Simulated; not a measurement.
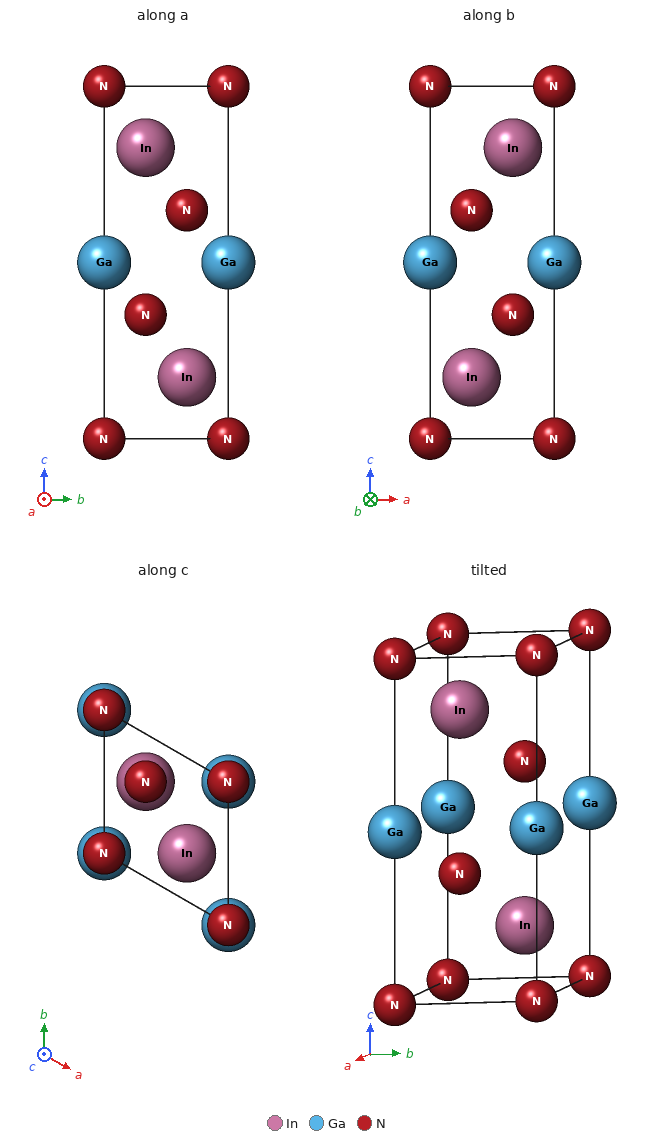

Structure drawing (spheres-only), viewed along the a axis, along the b axis, along the c axis and slightly off an axis. The frame is the conventional unit cell; atoms at its boundary are shown with their periodic copies.

Lattice parameters: a = 3.228 Å, b = 3.228 Å, c = 7.932 Å, α = 90.00°, β = 90.00°, γ = 120.00°. Put a along x and b in the xy plane.

Q: Write down what is shown as a POSCAR file, with free fractional coordinates to two decimals.

A:
```
In Ga N
1.0
     3.228    0.000    0.000
    -1.614    2.795    0.000
     0.000    0.000    7.932
In Ga N
2 1 3
Direct
  0.3333 0.6667 0.17
  0.6667 0.3333 0.83
  0.00 0.00 0.50
  0.3333 0.6667 0.65
  0.6667 0.3333 0.35
  0.00 0.00 0.00
```

The model was built from a structure type filled with these elements by a generator (whether the compound takes this form wasn't checked). A relaxation with DFT PBE, scalar-relativistic, plane waves, PAW gave the geometry drawn.

Timing: the PBE cell relaxation behind this (6 atoms in its input) took 1.7 min (wall time) on one thread of AMD EPYC 7571, with a peak memory of 0.56 GiB. The host was shared with other jobs. The program was a development build.
